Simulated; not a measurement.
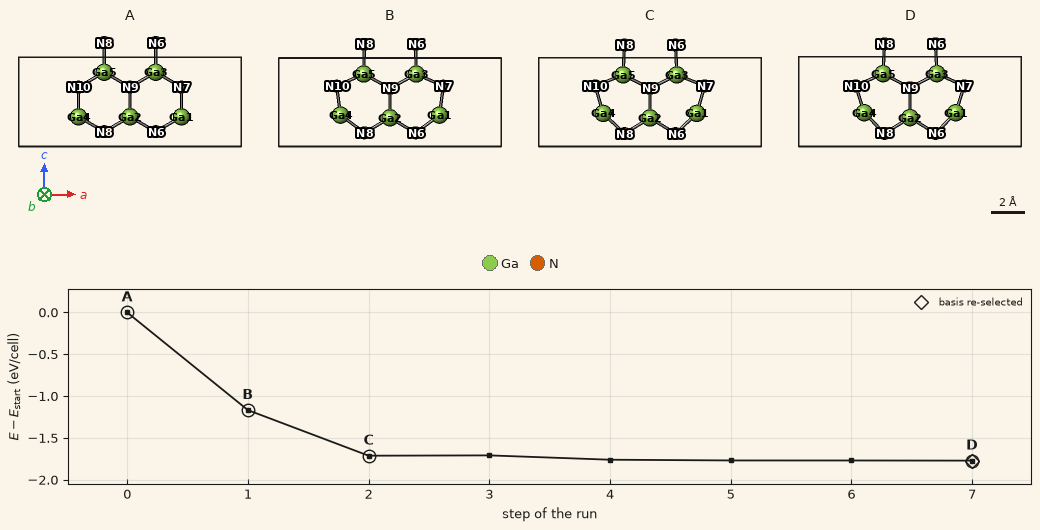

Frames of a relaxation of a wire of composition GaN, marked on the history of the run. A ball-and-stick model of the cell of the calculation, with the vacuum cut short, seen along the b axis.

Case: armchair ribbon, 5 formula units a period.

Theory: DFT PBEsol, scalar-relativistic, plane waves, PAW. (plane-wave cutoff 420 eV; k-point mesh 1 × 1 × 6; occupations gaussian; smearing width 0.05 eV; no spin polarisation; cell relaxed at fixed a, b, alpha, beta, gamma; force threshold 0.02 eV/Å; at most 45 steps)

> What happens along the run?

The energy falls by 1.770 eV per cell of the calculation in 6 accepted moves (7 points after the start). Largest force component: 2.4 eV/Å at the start, 0.0098 eV/Å at the end. At 1 point the geometry stayed and the basis and grid were re-selected for the new cell (energy shift of 1.7 meV per cell of the calculation at most each time). The largest moves relative to the centre of the atoms, 0.42 Å, are those of Ga1 and Ga4. Largest moves by element: Ga 0.42 Å, N 0.18 Å. Along the periodic axis the drawn cell goes c 5.512 → 5.542 Å (+0.5 %). Among the contacts that change: Ga1–N7 1.837 → 1.741 Å, Ga1–N6 1.837 → 1.787 Å, Ga3–N9 1.837 → 1.881 Å, Ga2–N6 1.837 → 1.855 Å. Among the angles between lasting bonds that change: N6–Ga1–N7 120.0° → 152.9°, Ga1–N7–Ga3 120.0° → 96.8°, Ga1–N6–Ga2 120.0° → 102.8°. Energy changes below include the shifts from bases selected anew. From step 0 to 1: Ga atoms move most (0.17 Å), energy −1.166 eV per cell of the calculation. From step 1 to 2: Ga atoms move most (0.19 Å), energy −0.545 eV per cell of the calculation. From step 2 to 7: Ga atoms move most (0.07 Å), energy −58.8 meV per cell of the calculation.

```
step  E − E(0), meV/atom  largest force component, eV/Å                      note
   0                0.00                         2.3759                          
   1             -116.61                         1.5462                          
   2             -171.08                         0.5767                          
   3             -170.71                         0.7793                          
   4             -175.89                         0.3633                          
   5             -176.75                         0.0281                          
   6             -176.79                         0.0098                          
   7             -176.96                         0.0098  same geometry, new basis
```

A run of the PBEsol cell relaxation behind this (10 atoms in its input) took 59 s (wall time) on 4 threads of Arm Neoverse V1, with a peak memory of 1.1 GiB. Command: `dft run input.yaml --threads 4 --pin off --max-ram 11264MiB --backend cpu --events-out ev --progress --plain --runs-dir out`. The host was shared with other jobs. The program was a development build.
